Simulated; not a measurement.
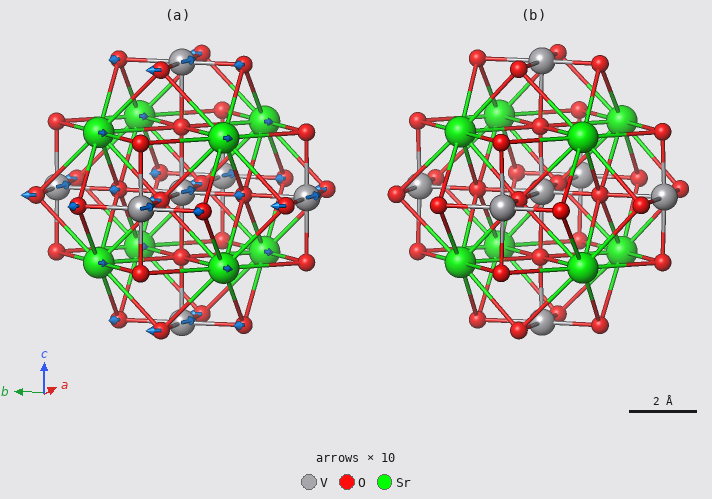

The structure of a crystal of SrVO3 (a generated structure, set up in Pm-3m) before (left) and after (right) a relaxation, at one scale. The blue arrows give the displacements (the part carried along by the change of the cell is left out), magnified 10 times.

A ball-and-stick model of the atoms within 5.0 Å of the atom that moves most (axes of the cell of the calculation), seen from a free direction.

The start is a swapped structure (perovskite).

Method: DFT, PAW plane waves, r2SCAN+U. (plane-wave cutoff 500 eV; k-point mesh 6 × 6 × 6; occupations fermi dirac; smearing width 0.0484 eV; collinear spin; U = 6.09 eV on V d; cell and atoms relaxed; force threshold 0.03 eV/Å; at most 60 steps)

### Describe what moved and what it gained.

The run was cut off at its time limit before the relaxation converged, so the last structure is only a point on the way. The atom that moves furthest relative to the cell is the V atom (0.055 Å roughly along [3 −2 0]). Largest moves by element: V 0.055 Å, O 0.048 Å, Sr 0.031 Å. Cell: a 3.928 → 3.850 Å (−2.0 %), b 3.928 → 3.858 Å (−1.8 %), c 3.928 → 3.939 Å (+0.3 %), γ 90.0° → 89.0°. Volume −3.4 %. Near-neighbour distances that change, for instance: O–V 1.965 → 1.860 Å, O–Sr 2.772 → 2.672 Å, Sr–V 3.402 → 3.318 Å, O–V 1.946 → 1.862 Å. Among the angles between lasting bonds that change: O–V–O 90.7° → 96.6°, O–V–O 179.6° → 174.6°, V–O–V 179.6° → 174.6°. The space group (tolerance 0.01 Å) goes from P1 (No. 1) to Amm2 (No. 38). After 21 accepted moves (25 points after the start) the energy has fallen by 16.1 meV per atom. The largest force component goes from 0.066 to 0.014 eV/Å. Pressure: −6.97 GPa at the start and −0.29 GPa at the end. The line search rejected the trial steps at points 11, 13, 23 of the run, counted from 0. The SCF was repeated once at an unchanged geometry on a basis and grid sized afresh for the cell, which shifted the energy by 0.3 meV per atom at most. The program noted that the start was displaced slightly to test its symmetry. The run took 59 min on 2 threads of AMD EPYC 7R43 64-Core Processor (Zen 3), with other jobs on the host, peak memory 0.91 GiB.
